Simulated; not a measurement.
## Geometry relaxation, with input and output: Os

- system: Os (2 atoms in the cell)
- method: DFT r2SCAN, scalar-relativistic, plane waves, PAW, no spin polarisation

Figures and captions count atoms from 1; the log counts them from 0 in places.

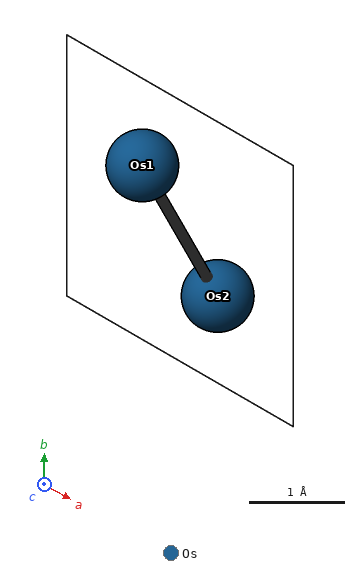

**Figure 1.** The starting structure (ball-and-stick view of the cell of the calculation, along the c axis; atoms are numbered from 1 in the order of the input). Near neighbours in the crystal (not all of them lie inside the picture): Os has 12 Os at 2.70 to 2.75 Å.

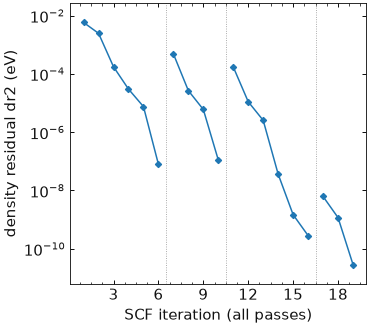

**Figure 2.** Convergence of the self-consistent field: density residual dr2 against the SCF iteration. The dotted lines part the SCF passes of the relaxation: geometry steps, rejected trials and re-solves on a re-selected basis. The passes take 6, 4, 6 and 3 iterations.

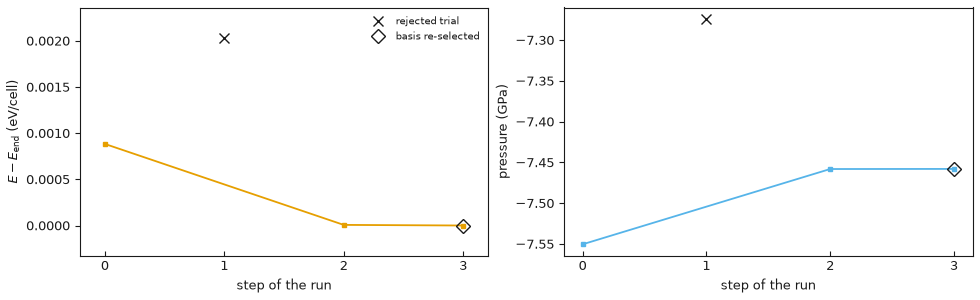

**Figure 3.** Progress of the relaxation, step by step (the first geometry is step 0 here and step 1 in the log). After 2 geometry steps the energy has fallen by 0.9 meV per cell of the calculation. All forces vanish by symmetry, so only the cell relaxes. Pressure: −7.55 GPa at the start and −7.46 GPa at the end. The line search rejected the trial step at point 1 (counted from 0) and went back. No atom moves by more than 0.005 Å relative to the cell. Among the contacts that change: Os1–Os1 2.749 → 2.753 Å, Os1–Os2 2.697 → 2.693 Å. The space group stays P6_3/mmc (No. 194). A last SCF at the same geometry on a re-selected plane-wave basis shifts the energy by next to nothing (0.0 meV per cell of the calculation). (Atoms are counted from 1 in the order of the input.)

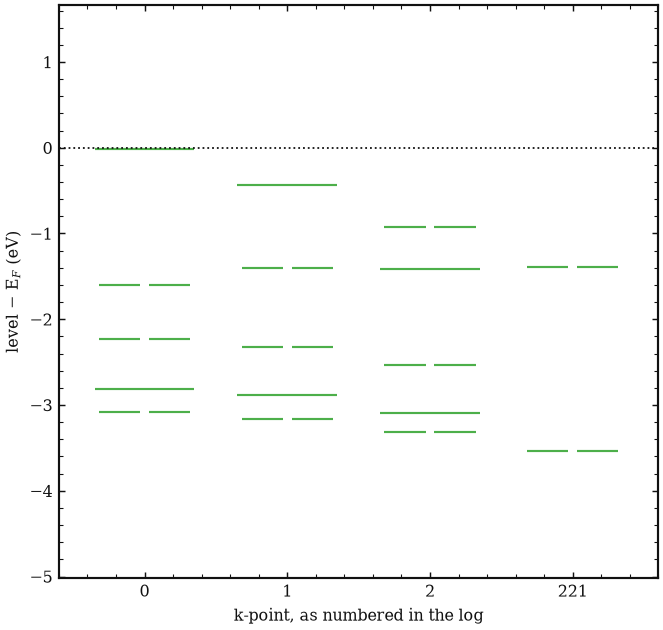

**Figure 4.** Kohn–Sham levels near the Fermi level (dotted) at the few k-points that the log prints; levels within 0.02 eV of each other stand side by side. The system is metallic on the full mesh.

These pictures come from the run below.

## Input file
```yaml
crystal:
  lattice:
    - [2.7485690292, 0.0, 0.0]
    - [-1.3742845146, 2.3803306034, 0.0]
    - [0.0, 0.0, 4.3623107432]
  atoms:
    - { symbol: Os, position: [0.3333333333, 0.6666666667, 0.75] }
    - { symbol: Os, position: [0.6666666667, 0.3333333333, 0.25] }
basis:
  ecutwfc: 500
  ecutrho_ratio: 4
kpoints:
  mp_grid: { grid: [18, 18, 10] }
hamiltonian:
  xc: r2scan
scf:
  occupations: { method: gaussian, width: 0.05 }
output:
  forces: true
  stress: true
  eigenvalues: true
relax:
  f_tol: 0.02
  max_steps: 40
  cell: { stress_tol: 0.2, fix: [volume] }
```

## The program's output
```
Engine: dft, x86_64-unknown-linux-gnu
Pseudopotentials: kind: paw
Pseudopotential: Os, paw, valence charge 16, recommended cutoff 500 eV (meta_gga), Os.paw
Functional definition: r2SCAN
  parameter k0 = 0.174
  parameter k1 = 0.065
  parameter a1 = 4.9479
  exchange = r2scan_x(k0 = k0, k1 = k1, a1 = a1)
  correlation = r2scan_c
Crystal: 2 atoms, lattice volume = 28.540 Å³
Basis set: ecut = 500 eV, 711 PW (Γ), exchange–correlation on 96×96×128 points (64 copies of the dense FFT grid, shifted against one another)
Bands: 20, of which v1, the nominal top of the filled ones, is band 16 counted from 1 (15 counted from 0)
Symmetry: 24 space group operations
Space group: P63/mmc (ITA 194), of the structure as read, at distance tolerance 3.1e-5 Å
k-points: 222 of 3240
Non-local potential: Os, projectors of the file, l = 0: 3, l = 1: 2, l = 2: 2, l = 3: 1
PAW form: soft (Blöchl's): semilocal exchange-correlation on the pseudo side does not see the compensation charge
PAW frozen core: Os, regenerated for the run's functional (the file was generated under x = pbe(κ = 0.804, μ = 0.2195149727645171), c = pbe(β = 0.06672455060314922))
PAW one-centre angular grid: Os, 590 points (default); XC on 160 Gauss nodes
Initial density: superposition of atomic densities (neutral atoms: chi_scale 0, normalization atom), corrected by the library's trained network
Initial wavefunctions: pseudopotential atomic-orbital guess
Functional: x = r2scan, c = r2scan; τ floored in thin density (d = 2e-4 eV/Å³)
SCF iter   1: F=—  HF=-22795.191672 eV  |F-HF|=—  |Δ(HF+E_count)|=         —  Δρ=1.04e-2  dr2=5.79e-3  dr2_τ=3.56e-2  ethr=1.77e-3  ⟨swp⟩=5.1  Hψ=17850  notcnv=0
preconditioner: auto → none  [metal: Δε(μ)=0.010 eV  Ē_g=6.974 eV  σ=0.050 eV  W_gap=0.12  n_scr=8 (ndim 8)  ℏωp=27.8 eV  f_vac=0.000  D(μ)=1.47/eV (n_scr^D=22)  sad-step TF]
SCF iter   2: F=—  HF=-22795.240756 eV  |F-HF|=—  |Δ(HF+E_count)|=   4.91e-2  Δρ=6.41e-3  dr2=2.45e-3  dr2_τ=5.87e-4  ethr=1.81e-5  ⟨swp⟩=2.0  Hψ=8813  notcnv=0  defer=63
SCF iter   3: F=—  HF=-22795.247459 eV  |F-HF|=—  |Δ(HF+E_count)|=   6.70e-3  Δρ=8.58e-4  dr2=1.74e-4  dr2_τ=2.19e-5  ethr=7.65e-6  ⟨swp⟩=3.0  Hψ=8350  notcnv=0  defer=63
SCF iter   4: F=—  HF=-22795.247598 eV  |F-HF|=—  |Δ(HF+E_count)|=   1.39e-4  Δρ=4.20e-4  dr2=2.99e-5  dr2_τ=3.66e-6  ethr=5.44e-7  ⟨swp⟩=2.0  Hψ=6169  notcnv=0  defer=63
SCF iter   5: F=—  HF=-22795.247670 eV  |F-HF|=—  |Δ(HF+E_count)|=   7.21e-5  Δρ=1.90e-4  dr2=7.49e-6  dr2_τ=8.81e-7  ethr=9.33e-8  ⟨swp⟩=2.0  Hψ=6162  notcnv=0  defer=63
SCF iter   6: F=-22795.247685 eV  HF=-22795.247685 eV  |F-HF|=1.51e-7  |Δ(HF+E_count)|=   1.48e-5  Δρ=2.16e-5  dr2=7.82e-8  dr2_τ=5.45e-9  ethr=3.13e-10  ⟨swp⟩=5.5  Hψ=22442  notcnv=0
SCF 1 converged in 6 iterations: F = -22795.247685 eV  dr2 = 7.82e-8
  greatest PAW one-centre occupation: 1.000 electrons in one spin orbital (limit 2), on the Os atom at site 1 (counted from 0), in its partial waves of l = 0
relax step   1: F+E_penalty+E_count = -22795.24768503 eV  Δ(F+E_penalty+E_count) = +0.000e0 eV  max|allowed force component| = 1.989e-16 eV/Å  Δτ_max = 0.0000 Å  P = -7.550 GPa  Ω = 28.540 Å³  fix = [volume]  reactions: volume -7.550 GPa  (6 SCF iters, dr2 threshold 1.00e-7 eV, accepted)
Initial density: handed on by an earlier stage of this run
Initial wavefunctions: those handed on with the density
iter 1 solved again at ethr=1.42e-6 eV; its pass at ethr=3.10e-3 eV (dr2=4.56e-4 eV) is discarded
SCF iter   1: F=—  HF=-22795.242114 eV  |F-HF|=—  |Δ(HF+E_count)|=         —  Δρ=1.33e-3  dr2=4.83e-4  dr2_τ=7.43e-3  ethr=1.42e-6  ⟨swp⟩=2.3  Hψ=24842  notcnv=0
preconditioner: auto → none  [metal: Δε(μ)=0.011 eV  Ē_g=6.971 eV  σ=0.050 eV  W_gap=0.12  n_scr=8 (ndim 8)  ℏωp=27.8 eV  f_vac=0.000  D(μ)=1.87/eV (n_scr^D=22)]
SCF iter   2: F=—  HF=-22795.246524 eV  |F-HF|=—  |Δ(HF+E_count)|=   4.41e-3  Δρ=5.04e-4  dr2=2.64e-5  dr2_τ=1.71e-5  ethr=1.42e-6  ⟨swp⟩=2.0  Hψ=7567  notcnv=0
SCF iter   3: F=—  HF=-22795.246528 eV  |F-HF|=—  |Δ(HF+E_count)|=   4.07e-6  Δρ=2.50e-4  dr2=5.96e-6  dr2_τ=4.31e-7  ethr=8.24e-8  ⟨swp⟩=1.9  Hψ=6854  notcnv=0
SCF iter   4: F=-22795.246533 eV  HF=-22795.246533 eV  |F-HF|=5.26e-8  |Δ(HF+E_count)|=   5.03e-6  Δρ=2.43e-5  dr2=1.10e-7  dr2_τ=2.74e-8  ethr=6.25e-10  ⟨swp⟩=3.3  Hψ=19520  notcnv=0
SCF 2 converged in 4 iterations: F = -22795.246533 eV  dr2 = 1.10e-7
relax step   2: F+E_penalty+E_count = -22795.24653319 eV  Δ(F+E_penalty+E_count) = +1.152e-3 eV  max|allowed force component| = 6.476e-17 eV/Å  Δτ_max = 0.0000 Å  P = -7.274 GPa  Ω = 28.540 Å³  energy of the carried Pulay correction = -1.162e-6 eV  fix = [volume]  (4 SCF iters, dr2 threshold 2.00e-7 eV, rejected (line search))
iter 1 solved again at ethr=5.45e-7 eV; its pass at ethr=3.10e-3 eV (dr2=1.74e-4 eV) is discarded
SCF iter   1: F=—  HF=-22795.246992 eV  |F-HF|=—  |Δ(HF+E_count)|=         —  Δρ=7.95e-4  dr2=1.72e-4  dr2_τ=2.60e-3  ethr=5.45e-7  ⟨swp⟩=2.3  Hψ=24224  notcnv=0
preconditioner: auto → none  [metal: Δε(μ)=0.001 eV  Ē_g=6.972 eV  σ=0.050 eV  W_gap=0.02  n_scr=8 (ndim 8)  ℏωp=27.8 eV  f_vac=0.000  D(μ)=1.55/eV (n_scr^D=22)]
SCF iter   2: F=—  HF=-22795.248562 eV  |F-HF|=—  |Δ(HF+E_count)|=   1.57e-3  Δρ=3.29e-4  dr2=1.10e-5  dr2_τ=6.13e-6  ethr=5.36e-7  ⟨swp⟩=2.0  Hψ=7577  notcnv=0
SCF iter   3: F=—  HF=-22795.248564 eV  |F-HF|=—  |Δ(HF+E_count)|=   1.89e-6  Δρ=1.65e-4  dr2=2.53e-6  dr2_τ=1.44e-7  ethr=3.44e-8  ⟨swp⟩=1.1  Hψ=4695  notcnv=0
SCF iter   4: F=—  HF=-22795.248562 eV  |F-HF|=—  |Δ(HF+E_count)|=   2.29e-6  Δρ=1.43e-5  dr2=3.59e-8  dr2_τ=4.51e-9  ethr=7.92e-9  ⟨swp⟩=2.6  Hψ=7777  notcnv=0
SCF iter   5: F=—  HF=-22795.248562 eV  |F-HF|=—  |Δ(HF+E_count)|=   7.89e-9  Δρ=2.44e-6  dr2=1.46e-9  dr2_τ=1.99e-10  ethr=1.12e-10  ⟨swp⟩=2.8  Hψ=7795  notcnv=0
SCF iter   6: F=-22795.248562 eV  HF=-22795.248562 eV  |F-HF|=9.46e-11  |Δ(HF+E_count)|=  2.95e-10  Δρ=1.13e-6  dr2=2.80e-10  dr2_τ=1.55e-11  ethr=1.00e-12  ⟨swp⟩=4.1  Hψ=14350  notcnv=0
SCF 3 converged in 6 iterations: F = -22795.248562 eV  dr2 = 2.80e-10
relax step   3: F+E_penalty+E_count = -22795.24856184 eV  Δ(F+E_penalty+E_count) = -8.768e-4 eV  max|allowed force component| = 1.295e-16 eV/Å  Δτ_max = 0.0000 Å  P = -7.458 GPa  Ω = 28.540 Å³  energy of the carried Pulay correction = -4.741e-7 eV  fix = [volume]  reactions: volume -7.458 GPa  (6 SCF iters, accepted)
Initial wavefunctions: pseudopotential atomic-orbital guess (no wavefunctions were taken with the density)
iter 1 solved again at ethr=1.60e-8 eV; its pass at ethr=3.10e-3 eV (dr2=5.13e-6 eV) is discarded
SCF iter   1: F=—  HF=-22795.248574 eV  |F-HF|=—  |Δ(HF+E_count)|=         —  Δρ=1.35e-5  dr2=6.17e-9  dr2_τ=7.45e-8  ethr=1.60e-8  ⟨swp⟩=3.8  Hψ=31689  notcnv=0
preconditioner: auto → none  [metal: Δε(μ)=0.011 eV  Ē_g=6.972 eV  σ=0.050 eV  W_gap=0.13  n_scr=8 (ndim 8)  ℏωp=27.8 eV  f_vac=0.000  D(μ)=1.57/eV (n_scr^D=22)]
SCF iter   2: F=—  HF=-22795.248568 eV  |F-HF|=—  |Δ(HF+E_count)|=   5.88e-6  Δρ=6.26e-6  dr2=1.16e-9  dr2_τ=1.85e-9  ethr=1.93e-11  ⟨swp⟩=2.2  Hψ=7918  notcnv=0
SCF iter   3: F=-22795.248568 eV  HF=-22795.248568 eV  |F-HF|=2.91e-11  |Δ(HF+E_count)|=   1.86e-9  Δρ=8.00e-7  dr2=2.85e-11  dr2_τ=3.91e-11  ethr=1.00e-12  ⟨swp⟩=5.0  Hψ=16433  notcnv=0
SCF 4 converged in 3 iterations: F = -22795.248568 eV  dr2 = 2.85e-11
relax step   4: F+E_penalty+E_count = -22795.24856848 eV  Δ(F+E_penalty+E_count) = -6.647e-6 eV  max|allowed force component| = 1.342e-16 eV/Å  Δτ_max = 0.0000 Å  P = -7.458 GPa  Ω = 28.540 Å³  fix = [volume]  reactions: volume -7.458 GPa  stress off target by 7.55e-2 GPa on what of the cell is left free  SCF on the basis re-selected at this cell (its energy is not comparable with the rows above)  (3 SCF iters)
basis re-selected at this cell: Δ(F+E_penalty+E_count) = -6.647e-6 eV, ΔP = +0.000 GPa vs the last step (what re-selecting the basis moved, of the pressure what is left beyond the Pulay correction that the steps carried, after the strain that the cell walked since its last selection, with what the two solves' SCF thresholds leave and, on support functions, any second-order correction that the steps lacked; it is no measure of the basis error at this ecutwfc). This SCF's stress stands 7.55e-2 GPa from its target on what of the cell is left free (relax.cell.stress_tol is 2.00e-1 GPa) and its largest allowed force component is 1.34e-16 eV/Å (relax.f_tol is 2.00e-2 eV/Å): within both
SCF converged after 3 iterations
Free energy (F): -22795.248568 eV
Harris-Foulkes:  -22795.248568 eV  (|F-HF|=2.91e-11)
Internal energy: -22795.246608 eV  (E = F + TS)
E sigma→0 (E₀):  -22795.247588 eV
Entropy (-TS):   -0.001960 eV (-0.980 meV/atom)
Fermi energy:    25.198066 eV
--- Per-component energies (eV) ---
  E_band       = -181.696858
  E_kinetic    = 1124.289617
  E_local      = -1608.659619  (includes V_loc(G=0)·N_el)
  E_nonlocal   = -3.141260
  E_hartree    = 664.873743
  E_xc         = -505.400078
  E_vxc        = -627.606334  (∫ρ·V_xc dr)
  E_paw        = -18077.792876  (= ΣΔE_a)
  E_vpaw       = -432.990548  (= ΣTr[D̂ρ^β])
  E_aug_tail   = -0.000291  (compensation charges beyond the density's cutoff)
  E_vtau       = 36.663937  (kinetic-family band-sum trace: ∫τ·v_τ [+ j·A + Jᵃ·Aᵃ] dr)
  E_ewald      = -4388.645818
  E_core_change = -0.770026  (= ΣΔE_core)
  E_smearing   = -0.001960  (= −TS)
  E_closure    = -0.000000  (closes the sum)
  Σ components = -22795.248568   (vs F -22795.248568, Δ=0.00e0)
--- Forces (eV/Å), atoms counted from 1 ---
  atom   1  Os     0.00000000    -0.00000000     0.00000000
  atom   2  Os     0.00000000     0.00000000     0.00000000
  max |Σ_I F_I| component: 2.78e-17 eV/Å
--- Stress (GPa, compression-positive) ---
       -7.495745      -0.000000       0.000000
        0.000000      -7.495745       0.000000
        0.000000       0.000000      -7.382458
  P = ⅓ Tr σ = -7.4580 GPa (-74.580 kbar)
--- Band table (eV; the first three rows and the last of 222) ---
  k-point 0: bands = ["-63.4283", "-63.3072", "-22.8012", "-21.8628", "-21.8628", "-21.6830", "-21.6830", "-21.6245", "13.9406", "17.2506", "22.1216", "22.1216", "22.3902", "22.9635", "22.9635", "23.5999", "23.5999", "25.1823", "26.9131", "26.9131"]
  k-point 1: bands = ["-63.4253", "-63.3102", "-22.7740", "-21.8584", "-21.8584", "-21.6875", "-21.6875", "-21.6551", "14.0697", "17.2666", "22.0368", "22.0368", "22.3149", "22.8795", "22.8795", "23.7981", "23.7981", "24.7607", "26.9297", "26.9297"]
  k-point 2: bands = ["-63.4168", "-63.3189", "-22.6947", "-21.8458", "-21.8458", "-21.7433", "-21.7003", "-21.7003", "14.4455", "17.2907", "21.8884", "21.8884", "22.1101", "22.6620", "22.6620", "23.7797", "24.2765", "24.2765", "26.9341", "26.9341"]
  k-point 221: bands = ["-63.3004", "-63.3004", "-22.5618", "-22.5618", "-22.2933", "-22.2933", "-21.8331", "-21.8331", "19.2468", "19.2468", "20.1643", "20.1643", "21.6672", "21.6672", "23.8116", "23.8116", "26.8643", "26.8643", "33.6834", "33.6834"]
--- Relaxed structure (3 steps of the walk, 2 accepted, 1 SCFs on fresh bases) ---
  F+E_penalty+E_count = -22795.24856848 eV   max|allowed force component| = 1.342e-16 eV/Å   (the final SCF, on the basis selected at the relaxed cell)
  cell:  # Å, volume = 28.5404 Å³
    - [2.753423103695928, 0.0, 0.0]
    - [-1.376711551847964, 2.384534355167668, 0.0]
    - [0.0, 0.0, 4.346943460044984]
  atoms:
    - { symbol: Os, position: [0.3333333333333333, 0.6666666666666666, 0.7499999999999998] }
    - { symbol: Os, position: [0.6666666666666666, 0.3333333333333333, 0.24999999999999994] }
```

## Results in brief

```tsv
quantity	value
outcome	converged
space group (tolerance 0.01 Å)	P6₃/mmc (194)
electrons treated	32
free energy	−22795.2486 eV
Fermi energy	25.198 eV
gap on the k-point mesh	none (metallic)
pressure	−7.46 GPa
final volume	28.54 Å³
largest force (length of the vector) at the end	under 0.001 eV/Å
final cell	a = 2.753 Å, b = 2.753 Å, c = 4.347 Å, α = 90.00°, β = 90.00°, γ = 120.00°
hardware	8 threads of an x86-64 CPU, shared host
wall time	6.1 s (CPU time 39 s)
peak memory	0.63 GiB
```

Spin–orbit coupling is left out, which matters for Os. The cell is under a tension of 7.5 GPa at this level, so it is not at its volume of zero pressure.
